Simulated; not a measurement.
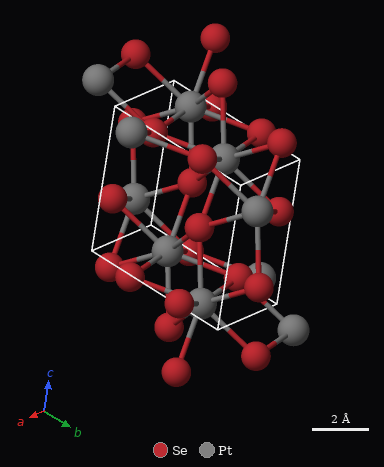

The image is a ball-and-stick drawing of a crystal, viewed slightly off an axis. The simulation cell is drawn as a box. Bonded neighbours in the next cells are drawn too.

Electronic-structure method: DFT, PAW plane waves, r2SCAN. Parameters: a basis cut at 500 eV, a 7×7×7 mesh of k-points, Fermi-Dirac smearing of 0.15 eV, no spin polarisation.

### What does a Bader analysis give?

Pt +0.02 e; Se -0.01 e. Little charge moves, as in a metallic or covalent solid.

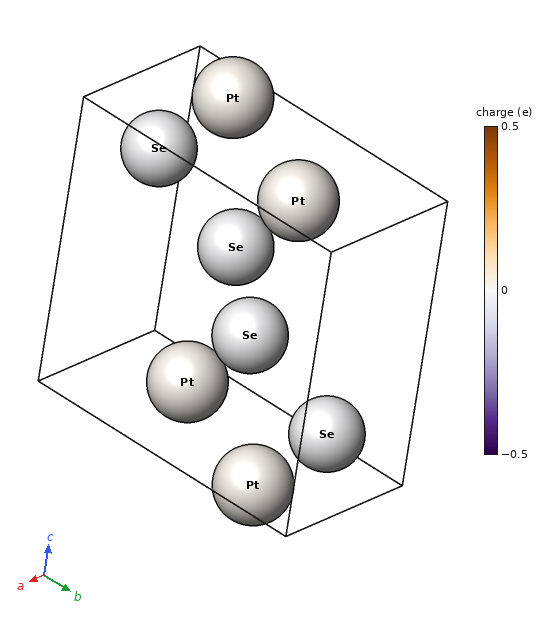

The atoms coloured by those charges.

The structure comes from a generated cell, made by putting these elements into a known structure type (the compound may or may not exist in this form). What is shown is the relaxed result from the program, DFT, PAW plane waves, r2SCAN.

Time and hardware: the run behind this (6 atoms in its input) took 4.1 min on 2 threads of AMD EPYC 7R43 (Zen 3). The host was shared with other jobs. The program was a development build.
